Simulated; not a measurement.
**Band-structure calculation, with input and output: Ta (part 2 of 2)**

The same run, continued: Ta (slab, 5 atoms in the cell); DFT PBE, spin-orbit coupling, plane waves, PAW; cutoff 420 eV, 13×13×1 k-mesh, Gaussian smearing of 0.1 eV. It belongs to a series of runs on one base structure; here: bands of the relaxed slab with spin-orbit coupling.

Geometry of the input (Å; fractional positions):
```
2.8744  0.0000  0.0000
-0.9581  2.7100  0.0000
0.0000  0.0000  24.3877
Ta 0.5000  0.5000  0.3120
Ta 0.0000  0.0000  0.4040
Ta 0.5000  0.5000  0.5000
Ta 0.0000  0.0000  0.5960
Ta 0.5000  0.5000  0.6880
```

### Output, continued
```
  k-point 0: bands = ["-60.7790", "-60.7790", "-60.7790", "-60.7790", "-60.4071", "-60.4071", "-60.3714", "-60.3714", "-60.3280", "-60.3280", "-33.5546", "-33.5546", "-33.5525", "-33.5525", "-33.2274", "-33.2274", "-33.1125", "-33.1125", "-33.0046", "-33.0046", "-25.1449", "-25.1449", "-25.0963", "-25.0963", "-24.7261", "-24.7261", "-24.4848", "-24.4848", "-24.4844", "-24.4844", "-24.3705", "-24.3705", "-24.1816", "-24.1816", "-24.1231", "-24.1231", "-24.1030", "-24.1030", "-24.0350", "-24.0350", "-1.0433", "-1.0433", "-0.2522", "-0.2522", "0.9594", "0.9594", "1.8284", "1.8284", "2.1483", "2.1483", "5.0026", "5.0026", "5.2249", "5.2249", "5.8904", "5.8904", "6.0818", "6.0818", "6.1637", "6.1637", "6.5639", "6.5639", "6.9229", "6.9229", "6.9546", "6.9546", "7.0649", "7.0649", "7.2422", "7.2422", "7.5890", "7.5890", "7.8539", "7.8539", "8.2119", "8.2119", "9.7271", "9.7271", "9.7875", "9.7875", "9.8888", "9.8888", "10.1607", "10.1607", "10.2465", "10.2465", "10.4095", "10.4095", "10.4663", "10.4663", "10.4755", "10.4755", "10.6821", "10.6821", "10.8730", "10.8730", "10.9456"]
  k-point 1: bands = ["-60.7757", "-60.7757", "-60.7757", "-60.7757", "-60.4029", "-60.4029", "-60.3684", "-60.3684", "-60.3261", "-60.3261", "-33.5616", "-33.5616", "-33.5591", "-33.5591", "-33.2337", "-33.2337", "-33.1230", "-33.1230", "-33.0176", "-33.0176", "-25.1428", "-25.1428", "-25.0984", "-25.0984", "-24.7393", "-24.7393", "-24.5274", "-24.5274", "-24.5125", "-24.5125", "-24.3796", "-24.3796", "-24.2069", "-24.2069", "-24.1646", "-24.1646", "-24.1077", "-24.1077", "-24.0583", "-24.0583", "-0.8533", "-0.8533", "-0.0714", "-0.0714", "1.1357", "1.1357", "2.0180", "2.0180", "2.3394", "2.3394", "5.0352", "5.0352", "5.2437", "5.2437", "5.8900", "5.8900", "5.9984", "5.9984", "6.1051", "6.1051", "6.5514", "6.5514", "6.7847", "6.7847", "6.8444", "6.8444", "7.0432", "7.0432", "7.2200", "7.2200", "7.5522", "7.5522", "7.6790", "7.6790", "8.3542", "8.3542", "9.5889", "9.5889", "9.6332", "9.6332", "9.8585", "9.8585", "10.0753", "10.0753", "10.1628", "10.1628", "10.3124", "10.3124", "10.3981", "10.3981", "10.6308", "10.6308", "10.8671", "10.8671", "10.9808", "10.9808", "11.1073"]
  k-point 2: bands = ["-60.7665", "-60.7665", "-60.7665", "-60.7665", "-60.3913", "-60.3913", "-60.3603", "-60.3603", "-60.3210", "-60.3210", "-33.5813", "-33.5813", "-33.5781", "-33.5781", "-33.2508", "-33.2508", "-33.1523", "-33.1523", "-33.0541", "-33.0541", "-25.1412", "-25.1412", "-25.1090", "-25.1090", "-24.7859", "-24.7859", "-24.6274", "-24.6274", "-24.5817", "-24.5817", "-24.4292", "-24.4292", "-24.2791", "-24.2791", "-24.2484", "-24.2484", "-24.1577", "-24.1577", "-24.0869", "-24.0869", "-0.3140", "-0.3140", "0.4290", "0.4290", "1.6036", "1.6036", "2.5208", "2.5208", "2.8606", "2.8606", "5.0804", "5.0804", "5.2235", "5.2235", "5.7891", "5.7891", "5.8614", "5.8614", "5.9326", "5.9326", "6.3616", "6.3616", "6.5023", "6.5023", "6.5969", "6.5969", "6.7535", "6.7535", "7.0113", "7.0113", "7.5196", "7.5196", "7.9091", "7.9091", "8.7623", "8.7623", "9.5143", "9.5143", "9.5209", "9.5209", "9.6709", "9.6709", "9.9541", "9.9541", "10.0775", "10.0775", "10.2507", "10.2507", "10.6395", "10.6395", "10.7486", "10.7486", "11.0751", "11.0751", "11.1937", "11.1937", "11.3990"]
  k-point 48: bands = ["-60.6839", "-60.6839", "-60.6839", "-60.6839", "-60.3038", "-60.3038", "-60.2782", "-60.2782", "-60.2442", "-60.2442", "-33.7744", "-33.7744", "-33.7735", "-33.7735", "-33.4316", "-33.4316", "-33.3756", "-33.3756", "-33.3073", "-33.3073", "-25.3336", "-25.3336", "-25.3319", "-25.3319", "-25.1273", "-25.1273", "-25.1037", "-25.1037", "-25.0034", "-25.0034", "-25.0023", "-25.0023", "-24.9462", "-24.9462", "-24.7616", "-24.7616", "-24.4878", "-24.4878", "-24.2800", "-24.2800", "2.4257", "2.4257", "2.9168", "2.9168", "2.9955", "2.9955", "3.0595", "3.0595", "3.2834", "3.2834", "3.5689", "3.5689", "3.6770", "3.6770", "4.7728", "4.7728", "5.2079", "5.2079", "5.9970", "5.9970", "6.2907", "6.2907", "7.6184", "7.6184", "8.0830", "8.0830", "8.3763", "8.3763", "8.6235", "8.6235", "8.9762", "8.9762", "9.4739", "9.4739", "10.0429", "10.0429", "10.0779", "10.0779", "11.4200", "11.4200", "12.0666", "12.0666", "12.3376", "12.3376", "12.7426", "12.7426", "13.0332", "13.0332", "13.3246", "13.3246", "13.5105", "13.5105", "13.6863", "13.6863", "13.8486", "13.8486", "13.9846"]
--- Löwdin populations: 5 sites ---
  site symbol       q [e]
     0     Ta     12.9516
     1     Ta     12.8766
     2     Ta     12.8713
     3     Ta     12.8766
     4     Ta     12.9516
  spilling = 0.007266 (of n_electrons = 65.000000)
```

### File populations.tsv
```
# site	symbol	l	j	q
# orbitals = lowdin
# n_electrons = 65.000000
# spilling = 0.007266
0	Ta	0_5S	0.5	1.960984
0	Ta	0_6S	0.5	0.961453
0	Ta	1_5P	0.5	1.993020
0	Ta	1_5P	1.5	3.980733
0	Ta	2_5D	1.5	1.760481
0	Ta	2_5D	2.5	2.294902
1	Ta	0_5S	0.5	1.948546
1	Ta	0_6S	0.5	0.854053
1	Ta	1_5P	0.5	1.994308
1	Ta	1_5P	1.5	3.984132
1	Ta	2_5D	1.5	1.750069
1	Ta	2_5D	2.5	2.345541
2	Ta	0_5S	0.5	1.950450
2	Ta	0_6S	0.5	0.855979
2	Ta	1_5P	0.5	1.994727
2	Ta	1_5P	1.5	3.985126
2	Ta	2_5D	1.5	1.749505
2	Ta	2_5D	2.5	2.335478
3	Ta	0_5S	0.5	1.948546
3	Ta	0_6S	0.5	0.854053
3	Ta	1_5P	0.5	1.994308
3	Ta	1_5P	1.5	3.984132
3	Ta	2_5D	1.5	1.750069
3	Ta	2_5D	2.5	2.345541
4	Ta	0_5S	0.5	1.960984
4	Ta	0_6S	0.5	0.961453
4	Ta	1_5P	0.5	1.993020
4	Ta	1_5P	1.5	3.980733
4	Ta	2_5D	1.5	1.760481
4	Ta	2_5D	2.5	2.294902
```

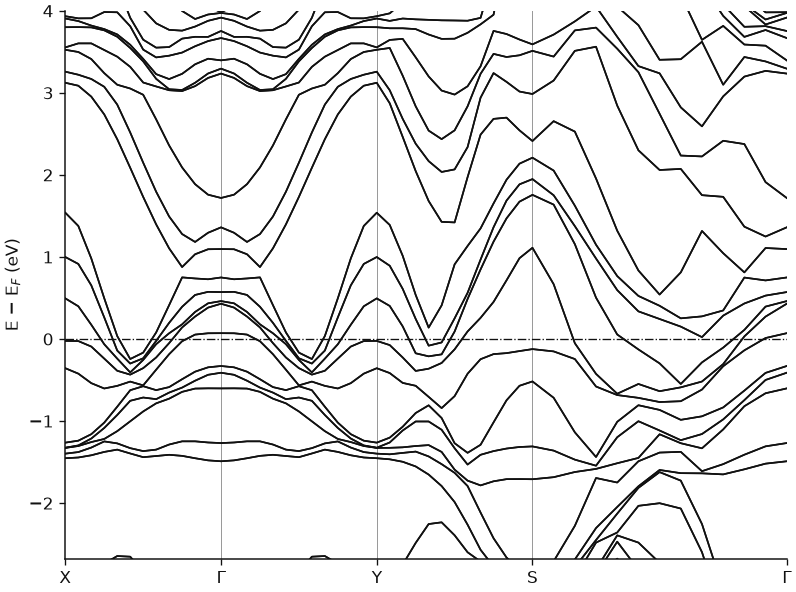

Figure 1. Band structure along X–Γ–Y–S–Γ, with energies from the Fermi level. Bands cross the Fermi level: a metal at this level of theory.

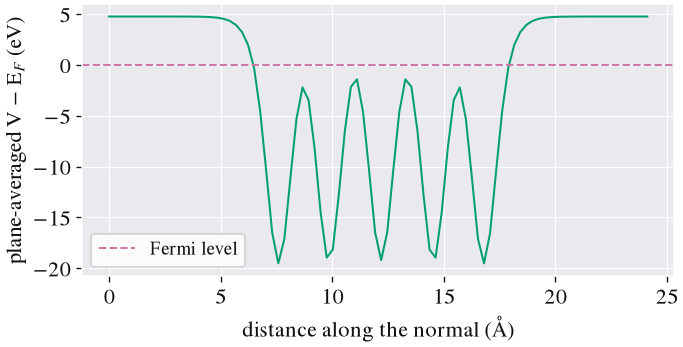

Figure 2. Plane average of the electrostatic potential energy of an electron across the cell, from the Fermi level. The vacuum level lies 4.76 eV above the Fermi level.

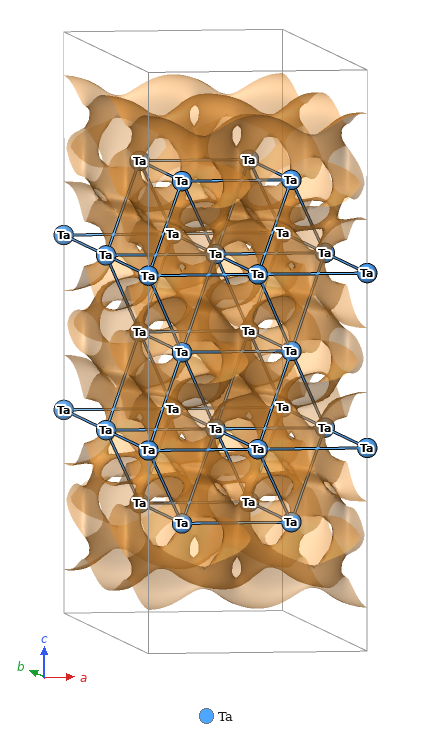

Figure 3. Isosurface of the ELF at 0.4 (orange), seen slightly off an axis. Core shells and regions of very low density are left out. Sticks mark near contacts. Counts are for one cell; the picture repeats the cell along the surface.  Values along some short contacts: Ta–Ta (2.79 Å): the ELF is about 0.35 at the midpoint (nearly free electrons, as in a simple metal). Ta–Ta (2.87 Å): the ELF is about 0.30 at the midpoint (no shared electron pair). The plotted fields are those of the smooth pseudo-waves, so they aren't physical inside the PAW spheres.

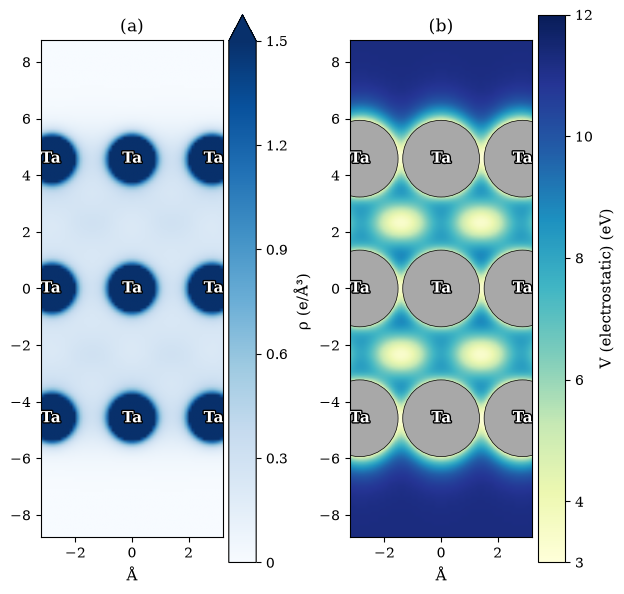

Figure 4. (a) valence electron density; (b) electrostatic potential (local pseudopotential plus Hartree) felt by an electron on the (100) plane of the calculation cell, a cut from vacuum to vacuum. Grey discs, where drawn, cover atomic cores. The plane passes through Ta nuclei. Ta–Ta (2.87 Å): ρ at the midpoint is about 0.31 e/Å³. The density dies away to nearly zero in the vacuum.

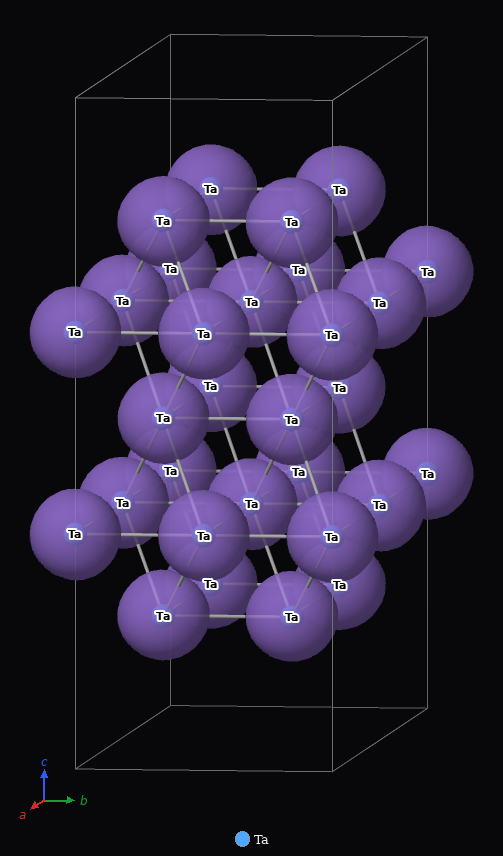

Figure 5. Isosurface of the valence pseudo-density at 0.6 e/Å³ (purple), seen slightly off an axis. Sticks mark near contacts. At this value the density breaks into separate islands; it holds about 70 % of the electrons treated as valence (semicore included). It is pinched off along the Ta–Ta (2.79 Å) and Ta–Ta (2.87 Å) contacts. On the grid the lowest density along these lines, outside the cores, is 0.35 e/Å³ (Ta–Ta, 2.79 Å) and 0.3 e/Å³ (Ta–Ta, 2.87 Å).

### Summary

| quantity | value |
| --- | --- |
| outcome | converged |
| electrons treated | 65 |
| free energy | −49771.7565 eV |
| work function, top face | 4.76 eV |
| work function, bottom face | 4.76 eV |
| Fermi energy | 6.493 eV |
| gap on the k-point mesh | none (metallic) |
| net moment of the cell | 0.00 μB |
| integrated absolute moment | 0.00 μB |
| work function (upper face) | 4.76 eV |
| largest force (length of the vector) | 0.008 eV/Å |
| hardware | 2 threads of Intel Xeon (Emerald Rapids), 192 GiB of memory available, shared host |
| wall time | 3 min (CPU time 5.9 min) |
| peak memory | 1.9 GiB |

### Notes

Warnings of the run: the exchange-correlation potential is rough where the density is thin.
